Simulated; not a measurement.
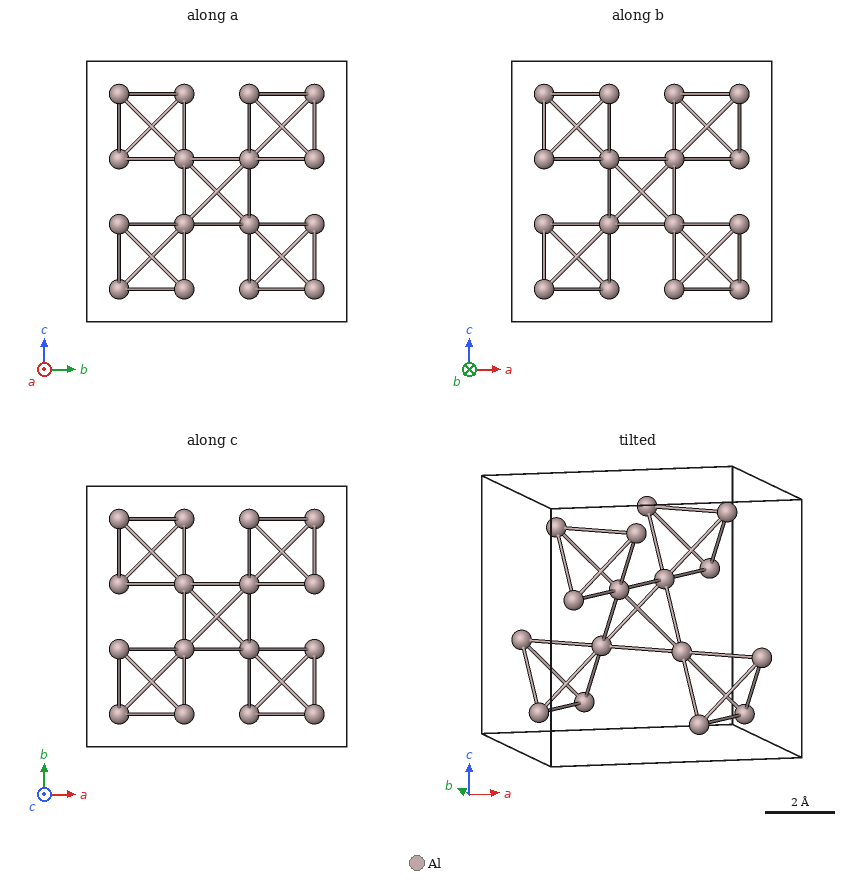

The crystal in a ball-and-stick representation, seen along the a axis, along the b axis, along the c axis and slightly off an axis. The conventional unit cell is outlined; an atom on or near a face, edge or corner is repeated at each equivalent position.

Lattice parameters: a = 7.6264 Å, b = 7.6264 Å, c = 7.6264 Å, α = 90.000°, β = 90.000°, γ = 90.000°.

Q: Give the structure in the form of a CIF in P1 with every atom of the cell.

A:
```cif
data_structure
_symmetry_space_group_name_H-M 'P 1'
_symmetry_Int_Tables_number 1
_cell_length_a 7.6264
_cell_length_b 7.6264
_cell_length_c 7.6264
_cell_angle_alpha 90.000
_cell_angle_beta 90.000
_cell_angle_gamma 90.000
_cell_volume 443.56
loop_
_atom_site_label
_atom_site_type_symbol
_atom_site_fract_x
_atom_site_fract_y
_atom_site_fract_z
_atom_site_occupancy
Al1 Al 0.3750 0.8750 0.1250 1
Al2 Al 0.1250 0.6250 0.1250 1
Al3 Al 0.1250 0.8750 0.3750 1
Al4 Al 0.3750 0.6250 0.3750 1
Al5 Al 0.3750 0.3750 0.6250 1
Al6 Al 0.1250 0.1250 0.6250 1
Al7 Al 0.1250 0.3750 0.8750 1
Al8 Al 0.3750 0.1250 0.8750 1
Al9 Al 0.8750 0.8750 0.6250 1
Al10 Al 0.6250 0.6250 0.6250 1
Al11 Al 0.6250 0.8750 0.8750 1
Al12 Al 0.8750 0.6250 0.8750 1
Al13 Al 0.8750 0.3750 0.1250 1
Al14 Al 0.6250 0.1250 0.1250 1
Al15 Al 0.6250 0.3750 0.3750 1
Al16 Al 0.8750 0.1250 0.3750 1
```

The model was built from a structure type filled with this element by a generator (whether the element takes this form wasn't checked). The picture shows the end point of a geometry optimisation with DFT PBE, scalar-relativistic, plane waves, PAW.

Timing: the PBE cell relaxation behind this (4 atoms in its input) needed 11 s on one thread of Arm Neoverse V1, with a peak memory of 0.37 GiB. The command was `dft run input.yaml --threads 1 --pin off --max-ram 2560MiB --backend cpu --events-out ev --progress --plain --runs-dir out`. The host was shared, and the program was a development build.
